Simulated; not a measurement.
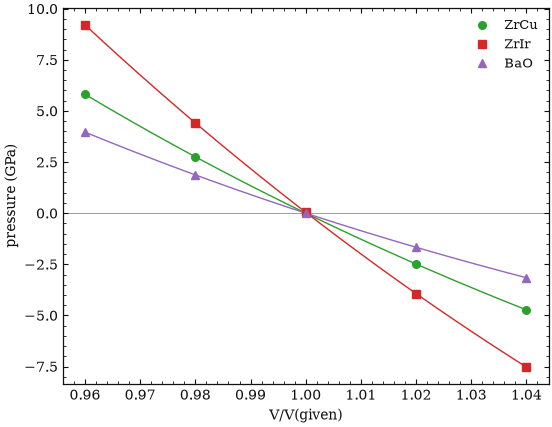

Plotted: pressure against V/V(given), with one curve for each compound, for BaO, ZrCu and ZrIr (all in space group Pm-3m (No. 221)).

How it was computed, with an electronic-structure code: plane-wave density functional theory, PAW datasets, Gaussian smearing 0.05 eV: equation of state, the given cell scaled in volume with shape and atoms relaxed at each volume (as far as symmetry leaves them free); third-order Birch-Murnaghan fit. Level: PBEsol, no spin polarisation.

- PAW set: soft_2
- wave cutoff: 420 eV
- k mesh: 10×10×10
- symmetry use: detected

V(given) differs: ZrCu 16.76 Å³/atom, ZrIr 17.44 Å³/atom, BaO 17.57 Å³/atom.

Give the values behind the plot as a table.

ZrCu:
```csv
V/V(given),pressure (GPa)
0.96,5.8
0.98,2.8
1.00,0.0
1.02,-2.5
1.04,-4.7
```

ZrIr:
```csv
V/V(given),pressure (GPa)
0.96,9.2
0.98,4.4
1.00,0.0
1.02,-3.9
1.04,-7.5
```

BaO:
```csv
V/V(given),pressure (GPa)
0.96,3.964
0.98,1.870
1.00,0.000
1.02,-1.669
1.04,-3.159
```

Cost: 15 of the runs behind this (PBEsol single point; inputs of 2 atoms) needed 0.92 to 3.9 s of wall time each (median 1.1 s), on 4 threads (processor not recorded). The program was a development build.
